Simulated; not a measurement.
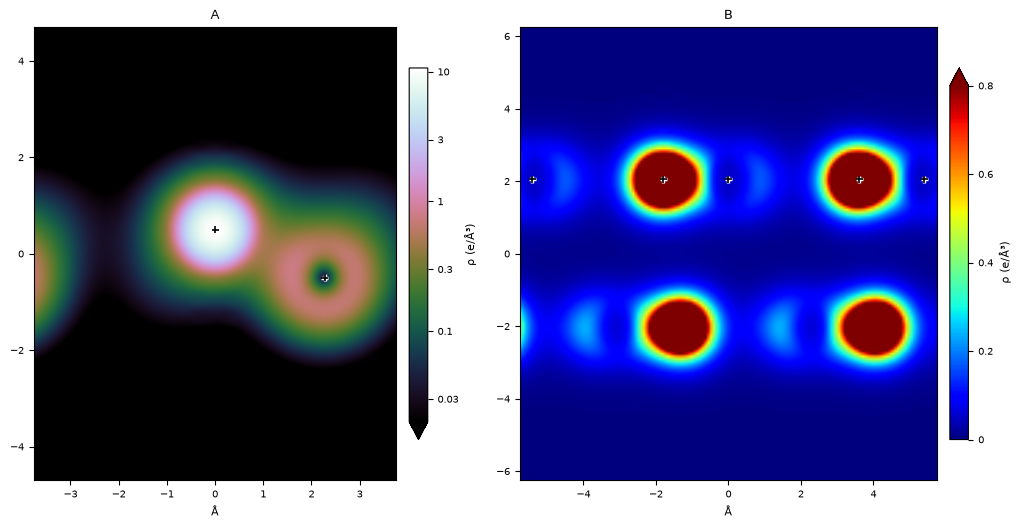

The valence electron density of 2 systems, each on a plane through atoms (crosses mark nuclei in the plane).

These are results of an electronic-structure code, DFT PBE+D3(BJ), scalar-relativistic, plane waves, PAW, not measurements.

System 1: AlN (slab), the (110) plane of the calculation cell, a cut from vacuum to vacuum. A point of a scan over the structure, not its minimum; PAW files of the earlier set (soft_1).

```cif
data_structure
_symmetry_space_group_name_H-M 'P 1'
_symmetry_Int_Tables_number 1
_cell_length_a 3.1211
_cell_length_b 3.1211
_cell_length_c 17.5000
_cell_angle_alpha 90.000
_cell_angle_beta 90.000
_cell_angle_gamma 120.000
_cell_volume 147.63
loop_
_atom_site_label
_atom_site_type_symbol
_atom_site_fract_x
_atom_site_fract_y
_atom_site_fract_z
_atom_site_occupancy
Al1 Al 0.33333 0.66667 0.25714 1
N1 N 0.66667 0.33333 0.25714 1
Al2 Al 0.83333 0.00000 0.49143 1
N2 N 0.50000 0.33333 0.49143 1
```

System 2: InP (slab), the (110) plane of the calculation cell, a cut from vacuum to vacuum. A point of a scan over the structure, not its minimum; not relaxed (largest force 0.9 eV/Å); PAW files of the earlier set (soft_1).

Q: Match each panel to its system.

A: Panel A is system 2, InP: the plane holds In and P. In–P (2.48 Å): ρ is about 0.49 e/Å³ halfway. Panel B is system 1, AlN: the plane holds Al and N. Al–N (1.80 Å): the density is about 0.79 e/Å³ at the midpoint.

Time and hardware: of two timed runs behind this (PBE+D3(BJ) single point; inputs of 2 to 4 atoms), the shorter took 3 s of wall time and the longer 7.3 s, on one thread of AMD EPYC 7R43 (Zen 3) or AMD EPYC 9R45 (Zen 5). Launch command: `dft run input.yaml --threads 1 --pin off --max-ram 3072MiB --backend cpu --events-out ev --progress --plain --runs-dir out`. The hosts were shared with other jobs. The program was a development build.
